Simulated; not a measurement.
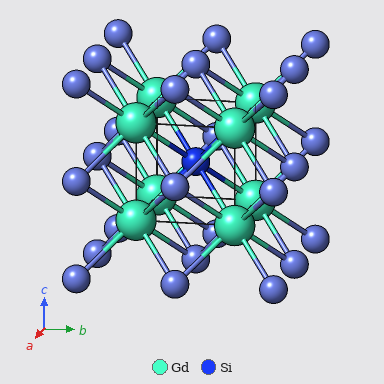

Shown here is a ball-and-stick view of the crystal, taken slightly off an axis. Thin lines show the conventional unit cell, with boundary atoms drawn in all their periodic places. Atoms of adjacent cells appear where they bond to atoms in the box, in fainter colours.

GdSi, caesium chloride (CsCl, B2) type, space group Pm-3m (No. 221), a = 3.560 Å, b = 3.560 Å, c = 3.560 Å, α = 90.00°, β = 90.00°, γ = 90.00°. The initial geometry was a structure type filled with these elements by a generator (whether the compound takes this form wasn't checked). Earlier steps of the study, as a rule a relaxation of our own, may have changed the cell and positions, so they can lie some per cent off the listed ones. It was the input of a calculation with the program.

This one geometry was computed with an electronic-structure code (DFT, plane waves, PAW) at five levels of theory: r2SCAN, PBE with spin-orbit coupling, PBE, PBEsol and LDA.

Which level gives the highest pressure at this volume, and what does that say about its equilibrium volume?

Answer. Highest: r2SCAN (0.2 GPa), PBE with spin-orbit coupling (-0.1 GPa) and PBE (0.0 GPa), which points to the largest equilibrium volume. Lowest, with the smallest volume: LDA (-5.1 GPa). Levels within 0.5 GPa of each other can't be told apart.

How does the band gap change with the level of theory?

Answer. All levels give a metal.

Collect the results in a table.

Answer.
| level | cutoff (eV) | k-mesh of the run's cell | gap (eV) | pressure (GPa) | absolute moment (μB/atom) |
| --- | --- | --- | --- | --- | --- |
| r2SCAN | 500 | 10×10×5 | metal | 0.2 | 3.79 |
| PBE with spin-orbit coupling | 420 | 10×10×5 | metal | -0.1 | 3.61 |
| PBE | 420 | 10×10×5 | metal | 0.0 | 3.63 |
| PBEsol | 420 | 10×10×5 | metal | -3.1 | 3.62 |
| LDA | 420 | 10×10×5 | metal | -5.1 | 3.59 |

Gaps are taken on the k-mesh, the band path or extra points of each run.

Run times: 5 timed runs behind this (inputs of 4 atoms) needed 13 s to 3.3 min of wall time each (median 31 s), on 2 threads of Arm Neoverse V2. For example: PBEsol single point, 13 s; LDA single point, 15 s; r2SCAN single point, 31 s; PBE single point with spin-orbit coupling, 3.3 min. Launch command: `dft run input.yaml --threads 2 --pin off --max-ram 2662MiB --backend cpu --events-out ev --progress --plain --runs-dir out`. The times give a sense of scale, and aren't a controlled comparison. The hosts were shared with other jobs. The program was a development build.
